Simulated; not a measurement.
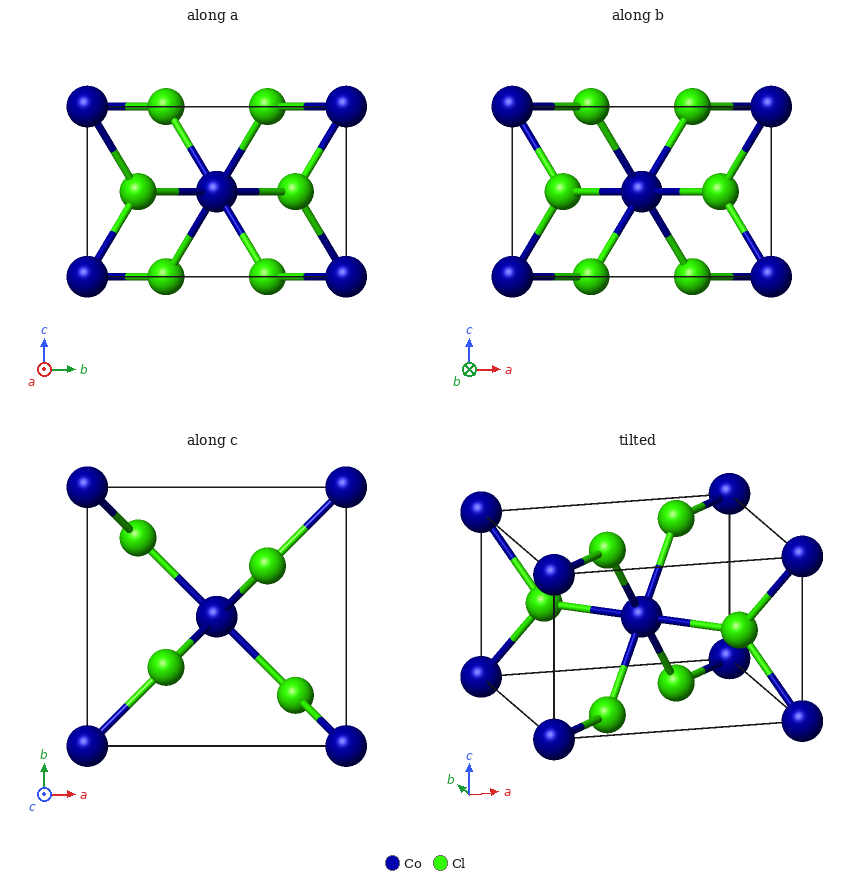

Structure drawing (ball-and-stick), viewed along the a axis, along the b axis, along the c axis and slightly off an axis. Atoms at the boundary of the conventional unit cell (the box) are drawn once for each face, edge or corner they touch.

Lattice parameters: a = 5.783 Å, b = 5.783 Å, c = 3.802 Å, α = 90.00°, β = 90.00°, γ = 90.00°. Put a along x and b in the xy plane.

Question: Write down what is shown as a POSCAR file, with free fractional coordinates to two decimals.

Answer:
```
Co Cl
1.0
     5.783    0.000    0.000
     0.000    5.783    0.000
     0.000    0.000    3.802
Co Cl
2 4
Direct
  0.00 0.00 0.00
  0.50 0.50 0.50
  0.30 0.30 0.00
  0.70 0.70 0.00
  0.80 0.20 0.50
  0.20 0.80 0.50
```

The model is a generated cell, made by putting these elements into a known structure type (the compound may or may not exist in this form); its atoms and cell weren't optimised. A calculation with the program used it as input.

At this level of theory the cell isn't at rest (stretched, at -4 GPa), so its distances can differ from those at equilibrium, the more so the softer the solid.

Time and hardware: the run behind this (6 atoms in its input) took 51 s (wall time) on one thread (processor not recorded). The program was a development build.
